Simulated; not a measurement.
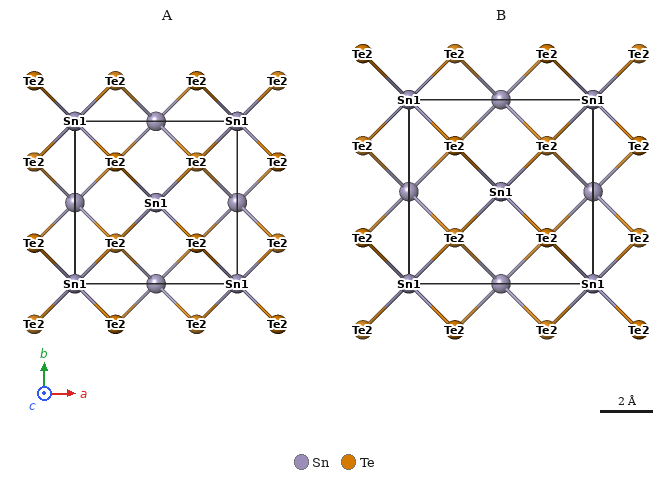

Two geometries of solid SnTe (built on the zincblende type), drawn at one scale. One is the start of a relaxation, the other its converged end. Style: ball-and-stick. Shown: the conventional cell (4 times the calculation's cell), along the c axis. Lengths and directions refer to the drawn axes.

All numbers below come from DFT, PBE, plane waves, PAW. (plane-wave cutoff 420 eV; k-point mesh 6 × 6 × 6; occupations fermi dirac; smearing width 0.02 eV; no spin polarisation; cell and atoms relaxed; force threshold 0.005 eV/Å)

> Which one is relaxed?

Structure B is the relaxed one. No atom moves by more than 0.005 Å relative to the cell. The drawn cell changes as follows: a = b = c 6.368 → 7.219 Å (+13.4 %); the volume changes by +45.7 %. Some distances before and after: Sn1–Te2 2.757 → 3.126 Å. The space group stays F-43m (No. 216). After 6 accepted moves (8 points after the start) the energy has fallen by 630 meV per atom. All forces vanish by symmetry, so only the cell relaxes. The pressure goes from 18.56 to 0.00 GPa. The SCF was repeated twice at an unchanged geometry on a basis and grid sized afresh for the cell, which shifted the energy by 7.3 meV per atom at most. Cost: 11 s on 2 threads of Arm Neoverse V1 (shared host), peak memory 0.37 GiB.
